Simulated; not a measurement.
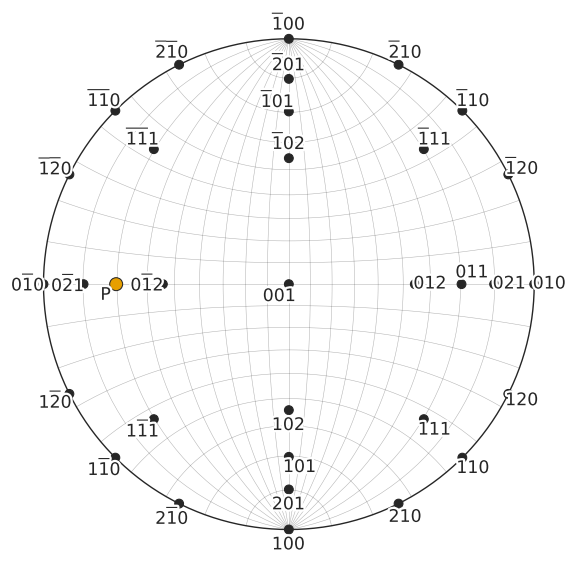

Crystal: HfGeTe, the geometry relaxed with DFT, PAW plane waves, pbe, spin-orbit; the starting structure was generated, so it need not be a known form of this composition. Stereographic projection of plane normals (upper hemisphere) centred on (0 0 1). Symmetry computed with spglib at a tolerance of 0.002 Å; standard conventional cell.

a = 3.740 Å, b = 3.740 Å, c = 10.430 Å, α = 90.00°, β = 90.00°, γ = 90.00°.

**Index the pole marked P.**

P is (0 −1 1), 70.3° from the centre.

**What is the angle between the normals of (1 0 2) and (−1 −2 0), and what are their d_hkl = 1/|g|?**

111.3°; d = 3.039 Å and 1.672 Å.

The run behind this (6 atoms in its input) took 9.6 min (wall time) on 2 threads of Arm Neoverse V2. The host was shared with other jobs. The program was a development build.
